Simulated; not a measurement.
Run report: TiO₂, single-point calculation (part 1 of 2)

- system: TiO₂ (P1, 6 atoms in the cell)
- method: DFT, r2SCAN, plane waves, PAW, spin-polarised

The structure is a deliberately distorted cell. Figures and captions count atoms from 1; the log counts them from 0 in places.

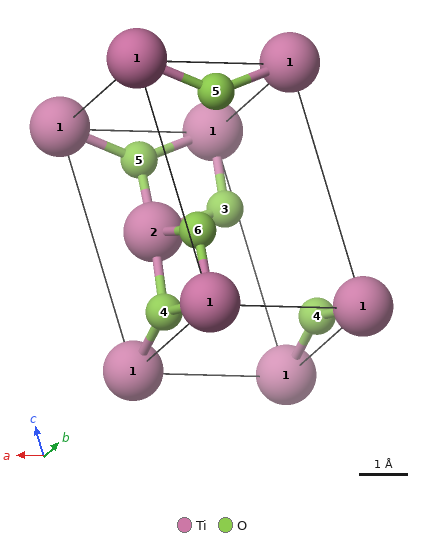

Fig. 1: The input geometry (ball-and-stick view of the cell of the calculation, set on other vectors, seen at an oblique angle; atoms are numbered from 1 in the order of the input).

**Summary**

| quantity | value |
| --- | --- |
| outcome | converged |
| space group (tolerance 0.01 Å) | P1 (1) |
| electrons treated | 48 |
| free energy | −7289.3994 eV |
| Fermi energy | 9.316 eV |
| gap on the k-point mesh | 2.56 eV |
| net moment of the cell | 0.00 μB |
| integrated absolute moment | 0.00 μB |
| pressure | 39.41 GPa |
| largest force (length of the vector) | 9.733 eV/Å |
| hardware | 1 thread of Intel Xeon (Sapphire Rapids), 192 GiB of memory available, shared host |
| wall time | 72 s |
| peak memory | 0.74 GiB |

Settings noted for this run: scf.occupations.width set to 0.001 (from 0.1077); basis.ecutwfc set to 550 eV (from 500); basis.xc_grid set to 2. Warnings of the run: spin is on but no starting moments are given.

**Input**
```yaml
crystal:
  lattice:
    - [-1.78777687, 1.86863831, 4.78146718]
    - [1.92815204, -1.74962252, 4.78995702]
    - [1.83219723, 1.79404288, -4.73416122]
  atoms:
    - { symbol: Ti, position: [0.99982601, 0.00220881, 0.01103794] }
    - { symbol: Ti, position: [0.73876171, 0.23284559, 0.48909131] }
    - { symbol: O, position: [0.18993838, 0.18101693, 0.00622509] }
    - { symbol: O, position: [0.96744263, 0.45013105, 0.54196432] }
    - { symbol: O, position: [0.57726648, 0.05511973, 0.49789395] }
    - { symbol: O, position: [0.82231938, 0.8203227, 0.00101372] }
kpoints:
  mp_grid: { grid: [5, 5, 7], shift: [0.0, 0.0, 0.5] }
magnetization:
  spin_polarized: true
scf:
  occupations: { method: fermi_dirac, width: 0.001 }
hamiltonian:
  pseudopotentials: { kind: paw }
  xc: r2scan
basis:
  ecutwfc: "550 eV"
  xc_grid: 2
output:
  forces: true
  stress: true
  eigenvalues: true
  write_density: true
  write_potential: true
  elf: true
  volumetric_format: npy
```

Run as:
```bash
dft run input.yaml --threads 1 --pin off --max-ram 2560MiB --backend cpu --events-out ev --progress --plain --runs-dir out
```

**What the program printed**
```
band count auto-derived: 32 (N_el = 48.0; filled up to band 24; 30 by the electrons, moments and atoms)
Engine: dft, x86_64-unknown-linux-gnu
Pseudopotentials: kind: paw
Pseudopotential: Ti, paw, valence charge 12, recommended cutoff 500 eV (meta_gga), Ti.paw
Pseudopotential: O, paw, valence charge 6, recommended cutoff 500 eV (meta_gga), O.paw
Functional definition: r2SCAN
  parameter k0 = 0.174
  parameter k1 = 0.065
  parameter a1 = 4.9479
  exchange = r2scan_x(k0 = k0, k1 = k1, a1 = a1)
  correlation = r2scan_c
Crystal: 6 atoms, lattice volume = 65.879 Å³
Basis set: ecut = 550 eV, 1921 PW (Γ), exchange–correlation on 90×90×90 points (8 copies of the dense FFT grid, shifted against one another)
Bands: 32, of which v1, the nominal top of the filled ones, is band 24 counted from 1 (23 counted from 0)
Symmetry: 1 space group operations
Space group: P1 (ITA 1), of the structure as read, at distance tolerance 4.0e-5 Å
k-points: 88 of 175 (time reversal used)
Non-local potential: Ti, projectors of the file, l = 0: 3, l = 1: 2, l = 2: 3, l = 3: 1
Non-local potential: O, projectors of the file, l = 0: 2, l = 1: 2, l = 2: 1
PAW form: soft (Blöchl's): semilocal exchange-correlation on the pseudo side does not see the compensation charge
PAW frozen core: Ti, regenerated for the run's functional (the file was generated under x = pbe(κ = 0.804, μ = 0.2195149727645171), c = pbe(β = 0.06672455060314922))
PAW frozen core: O, regenerated for the run's functional (the file was generated under x = pbe(κ = 0.804, μ = 0.2195149727645171), c = pbe(β = 0.06672455060314922))
PAW one-centre angular grid: Ti, 590 points (default); XC on 160 Gauss nodes
PAW one-centre angular grid: O, 302 points (default); XC on 160 Gauss nodes
Initial density: superposition of atomic densities (chi_scale 0.1, normalization cell, long waves kept (reshape's long-wave potential 0.00 eV rms))
Initial wavefunctions: pseudopotential atomic-orbital guess
Functional: x = r2scan, c = r2scan; τ floored in thin density (d = 2e-4 eV/Å³)
SCF iter   1: F=—  HF=-7290.506234 eV  |F-HF|=—  |Δ(HF+E_count)|=         —  Δρ=5.06e-2 (↑5.06e-2 ↓5.06e-2)  dr2=6.85e0  dr2_τ=3.00e-1  dr2_m=0.00e0  M=0.000 μB ∫|m|=0.000 μB  β_m=0.30  ethr=3.10e-3  ⟨swp⟩=5.9  Hψ=11317  notcnv=0  defer=6
preconditioner: auto → Resta (q_TF=auto, 2.588 Å⁻¹)  ε∞=5.5  [insulator: Δε(μ)=3.474 eV  Ē_g=12.223 eV  σ=0.001 eV  W_gap=1.00  n_scr=18 (ndim 8)  ℏωp=25.9 eV  f_vac=0.000  D(μ)=0.00/eV (n_scr^D=0)  ε∞_Penn≈5.5]
spin=Collinear: Resta preconditioning applied to the charge; magnetization (m = ρ↑ − ρ↓) channel mixes plain (no charge-response kernel on spin).
SCF iter   2: F=—  HF=-7289.505884 eV  |F-HF|=—  |Δ(HF+E_count)|=    1.00e0  Δρ=2.80e-2 (↑2.80e-2 ↓2.80e-2)  dr2=2.19e0  dr2_τ=3.09e-2  dr2_m=0.00e0  M=0.000 μB ∫|m|=0.000 μB  β_m=0.43  ethr=3.10e-3  ⟨swp⟩=2.0  Hψ=5364  notcnv=0  defer=199
SCF iter   3: F=—  HF=-7289.229706 eV  |F-HF|=—  |Δ(HF+E_count)|=   2.76e-1  Δρ=1.39e-2 (↑1.39e-2 ↓1.32e-2)  dr2=5.35e-1  dr2_τ=5.29e-3  dr2_m=5.65e-3  M=0.137 μB ∫|m|=0.138 μB  ethr=3.10e-3  ⟨swp⟩=2.0  Hψ=4020  notcnv=0  defer=199
Mixer restart at iter 3: flushing history
SCF iter   4: F=—  HF=-7289.417585 eV  |F-HF|=—  |Δ(HF+E_count)|=         —  Δρ=1.41e-2 (↑1.31e-2 ↓1.41e-2)  dr2=5.42e-1  dr2_τ=5.56e-3  dr2_m=4.20e-3  M=0.000 μB ∫|m|=0.028 μB  β_m=0.43  ethr=1.12e-3  ⟨swp⟩=2.8  Hψ=9911  notcnv=0  defer=199
Mixer restart at iter 4: flushing history
SCF iter   5: F=—  HF=-7289.407395 eV  |F-HF|=—  |Δ(HF+E_count)|=         —  Δρ=9.16e-3 (↑9.16e-3 ↓9.16e-3)  dr2=2.61e-1  dr2_τ=2.24e-3  dr2_m=0.00e0  M=0.000 μB ∫|m|=0.000 μB  β_m=0.43  ethr=1.12e-3  ⟨swp⟩=4.8  Hψ=7127  notcnv=0
SCF iter   6: F=—  HF=-7289.402803 eV  |F-HF|=—  |Δ(HF+E_count)|=   4.59e-3  Δρ=6.29e-3 (↑6.29e-3 ↓6.29e-3)  dr2=1.32e-1  dr2_τ=9.56e-4  dr2_m=0.00e0  M=0.000 μB ∫|m|=0.000 μB  β_m=0.70  ethr=5.44e-4  ⟨swp⟩=1.0  Hψ=3520  notcnv=0  defer=66
SCF iter   7: F=—  HF=-7289.398729 eV  |F-HF|=—  |Δ(HF+E_count)|=   4.07e-3  Δρ=1.37e-3 (↑1.37e-3 ↓1.37e-3)  dr2=5.22e-3  dr2_τ=1.07e-4  dr2_m=0.00e0  M=0.000 μB ∫|m|=0.000 μB  β_m=0.77  ethr=2.76e-4  ⟨swp⟩=2.0  Hψ=4098  notcnv=0  defer=197
SCF iter   8: F=—  HF=-7289.399439 eV  |F-HF|=—  |Δ(HF+E_count)|=   7.10e-4  Δρ=9.98e-4 (↑9.98e-4 ↓9.98e-4)  dr2=2.11e-3  dr2_τ=7.70e-5  dr2_m=0.00e0  M=0.000 μB ∫|m|=0.000 μB  β_m=0.72  ethr=1.09e-5  ⟨swp⟩=2.2  Hψ=4477  notcnv=0  defer=197
SCF iter   9: F=—  HF=-7289.399424 eV  |F-HF|=—  |Δ(HF+E_count)|=   1.57e-5  Δρ=2.04e-4 (↑2.04e-4 ↓2.04e-4)  dr2=8.79e-5  dr2_τ=2.56e-6  dr2_m=0.00e0  M=0.000 μB ∫|m|=0.000 μB  β_m=0.77  ethr=4.40e-6  ⟨swp⟩=2.0  Hψ=4254  notcnv=0  defer=197
SCF iter  10: F=—  HF=-7289.399351 eV  |F-HF|=—  |Δ(HF+E_count)|=   7.28e-5  Δρ=9.30e-5 (↑9.30e-5 ↓9.30e-5)  dr2=2.07e-5  dr2_τ=7.13e-7  dr2_m=0.00e0  M=0.000 μB ∫|m|=0.000 μB  β_m=0.72  ethr=1.83e-7  ⟨swp⟩=3.1  Hψ=5006  notcnv=0  defer=197
SCF iter  11: F=—  HF=-7289.399352 eV  |F-HF|=—  |Δ(HF+E_count)|=   1.61e-6  Δρ=2.90e-5 (↑2.90e-5 ↓2.90e-5)  dr2=1.69e-6  dr2_τ=5.80e-8  dr2_m=0.00e0  M=0.000 μB ∫|m|=0.000 μB  β_m=0.76  ethr=4.31e-8  ⟨swp⟩=2.1  Hψ=4256  notcnv=0  defer=197
SCF iter  12: F=—  HF=-7289.399353 eV  |F-HF|=—  |Δ(HF+E_count)|=   8.77e-7  Δρ=9.50e-6 (↑9.50e-6 ↓9.50e-6)  dr2=1.87e-7  dr2_τ=6.71e-9  dr2_m=0.00e0  M=0.000 μB ∫|m|=0.000 μB  β_m=0.76  ethr=3.52e-9  ⟨swp⟩=2.0  Hψ=3684  notcnv=0  defer=197
SCF iter  13: F=-7289.399353 eV  HF=-7289.399353 eV  |F-HF|=4.22e-9  |Δ(HF+E_count)|=   7.76e-8  Δρ=3.62e-6 (↑3.62e-6 ↓3.62e-6)  dr2=3.14e-8  dr2_τ=9.67e-10  dr2_m=0.00e0  M=0.000 μB ∫|m|=0.000 μB  ethr=2.08e-10  ⟨swp⟩=13.3  Hψ=17969  notcnv=0
SCF 1 converged in 13 iterations: F = -7289.399353 eV  dr2 = 3.14e-8
  greatest PAW one-centre occupation: 1.001 electrons in one spin orbital (limit 2), on the Ti atom at site 0 (counted from 0), in its partial waves of l = 1
```

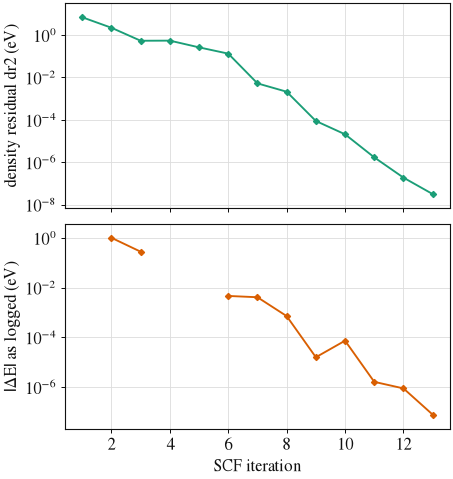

Fig. 2: Convergence of the self-consistent field: density residual dr2 and size of the energy change against the SCF iteration. The residual falls almost steadily, with no more than small rises.

```
SCF converged after 13 iterations
Magnetization: 0.0000 μB (24.0000 up, 24.0000 down)
Absolute magnetization: 0.0000 μB (∫|ρ↑−ρ↓|)
Spin contamination: 0.0000 ħ² per cell (⟨S²⟩ above its minimum at these occupations)
Per-site moments (μB) at R_I (Å): [(0.0, 0.6903631867850318), (0.0, 0.6871315534838867), (0.0, 0.737800476934532), (0.0, 0.7805661636254857), (0.0, 0.6871315534838867), (0.0, 0.6903631867850318)]
Free energy (F): -7289.399353 eV
Harris-Foulkes:  -7289.399353 eV  (|F-HF|=4.22e-9)
Internal energy: -7289.399353 eV  (E = F + TS)
E sigma→0 (E₀):  -7289.399353 eV
Fermi energy:    9.316496 eV
--- Per-component energies (eV) ---
  E_band       = -476.563598
  E_kinetic    = 1274.917707
  E_local      = -3780.687617  (includes V_loc(G=0)·N_el)
  E_nonlocal   = 195.516405
  E_hartree    = 1495.776367
  E_xc         = -486.778439
  E_vxc        = -699.332598  (∫ρ·V_xc dr)
  E_paw        = -2752.263987  (= ΣΔE_a)
  E_vpaw       = -504.623929  (= ΣTr[D̂ρ^β])
  E_aug_tail   = 0.002603  (compensation charges beyond the density's cutoff)
  E_vtau       = 46.090030  (kinetic-family band-sum trace: ∫τ·v_τ [+ j·A + Jᵃ·Aᵃ] dr)
  E_ewald      = -3235.247712
  E_core_change = -0.634678  (= ΣΔE_core)
  E_smearing   = -0.000000  (= −TS)
  E_closure    = -0.000000  (closes the sum)
  Σ components = -7289.399353   (vs F -7289.399353, Δ=0.00e0)
--- Forces (eV/Å), atoms counted from 1 ---
  atom   1  Ti     0.37425943     0.54997887     1.99680375
  atom   2  Ti     0.20277354    -0.19388198     5.89054463
  atom   3  O      0.18640449    -0.48157761     6.68662724
  atom   4  O     -1.46016320     0.27953802     4.15450939
  atom   5  O     -0.11288546     0.32723425    -9.04197612
  atom   6  O      0.80950537    -0.48116494    -9.68710939
  max |Σ_I F_I| component: 6.01e-4 eV/Å
--- Stress (GPa, compression-positive) ---
        6.752098      -0.983064      -2.432247
       -0.983063      22.744538      -0.590697
       -2.432246      -0.590701      88.719170
  P = ⅓ Tr σ = 39.4053 GPa (394.053 kbar)
--- Band table (eV; the first three rows and the last of 176) ---
  k-point 0 ↑: bands = ["-50.6103", "-50.3507", "-26.5363", "-25.8972", "-25.8034", "-25.7319", "-25.5288", "-25.4829", "-11.7751", "-10.1293", "-9.8927", "-9.0924", "1.8509", "2.3310", "2.4590", "4.0769", "4.4247", "4.6236", "5.0130", "6.6140", "6.8299", "7.1902", "7.4848", "7.7576", "10.6732", "11.3330", "12.7472", "12.9455", "13.1704", "13.4953", "13.5663", "14.1526"]
  k-point 1 ↑: bands = ["-50.6059", "-50.3511", "-26.4962", "-26.0209", "-25.8142", "-25.7164", "-25.5526", "-25.5042", "-11.4464", "-10.0978", "-9.7339", "-9.0681", "1.8258", "2.4414", "2.5929", "3.8780", "4.4360", "4.6708", "5.5194", "5.6934", "6.4220", "6.6932", "6.9909", "7.3805", "11.2621", "11.5708", "12.1396", "12.5698", "12.9303", "13.0825", "13.9874", "14.5751"]
  k-point 2 ↑: bands = ["-50.6003", "-50.3517", "-26.4207", "-26.1655", "-25.8503", "-25.7087", "-25.5907", "-25.5206", "-10.9319", "-10.1554", "-9.5183", "-9.0681", "2.1538", "2.6963", "2.9325", "3.8325", "4.1898", "4.5409", "4.7389", "5.1393", "5.5271", "6.3793", "6.7419", "7.3065", "11.2802", "11.7832", "11.8488", "12.4482", "12.9904", "13.2601", "14.2882", "14.7416"]
```
